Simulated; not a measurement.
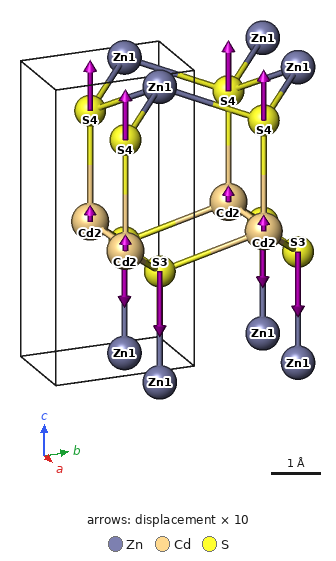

This is a relaxation of crystalline ZnCdS2 (a generated structure, set up in P3m1). The starting structure is drawn; purple arrows show the displacements (the part carried along by the change of the cell is left out), magnified 10 times.

The picture is a ball-and-stick view of the cell of the calculation, repeated 2 × 2 × 1 with one cell outlined, seen slightly off an axis.

Method: DFT, PBE, plane waves, PAW. (plane-wave cutoff 420 eV; k-point mesh 12 × 12 × 4; occupations fermi dirac; smearing width 0.02 eV; no spin polarisation; cell and atoms relaxed; force threshold 0.005 eV/Å)

Describe the change and its energy.

The atom that moves furthest relative to the cell is S3 (0.14 Å along −c). Largest moves by element: S 0.14 Å, Cd 0.03 Å. Zn stays in place. Cell: a = b 3.753 → 4.006 Å (+6.7 %), c 6.128 → 6.625 Å (+8.1 %). Volume +23.2 %. Near-neighbour distances that change, for instance: Cd2–S4 2.298 → 2.556 Å, Cd2–S3 2.298 → 2.520 Å, Zn1–S4 2.298 → 2.422 Å, Zn1–S3 2.298 → 2.351 Å. Among the angles between lasting bonds that change: Cd2–S3–Cd2 109.5° → 105.3°, S3–Cd2–S3 109.5° → 105.3°, S3–Cd2–S4 109.5° → 113.4°. The space group stays P3m1 (No. 156). After 6 accepted moves (8 points after the start) the energy has fallen by 297 meV per atom. The largest force component goes from 2.2 to 0.0011 eV/Å. The pressure goes from 21.86 to 0.00 GPa. At 2 points the geometry stayed and the basis and grid were re-selected for the new cell (energy shift of 1.7 meV per atom at most each time).

The PBE relaxation behind this (4 atoms in its input) took 28 s on 2 threads of Intel Xeon 6975P-C (Granite Rapids), with a peak memory of 0.51 GiB. Launch command: `dft run input.yaml --threads 2 --pin off --max-ram 2211MiB --backend cpu --events-out ev --progress --plain --runs-dir out`. The host was shared, so the time is rough. The program was a development build.
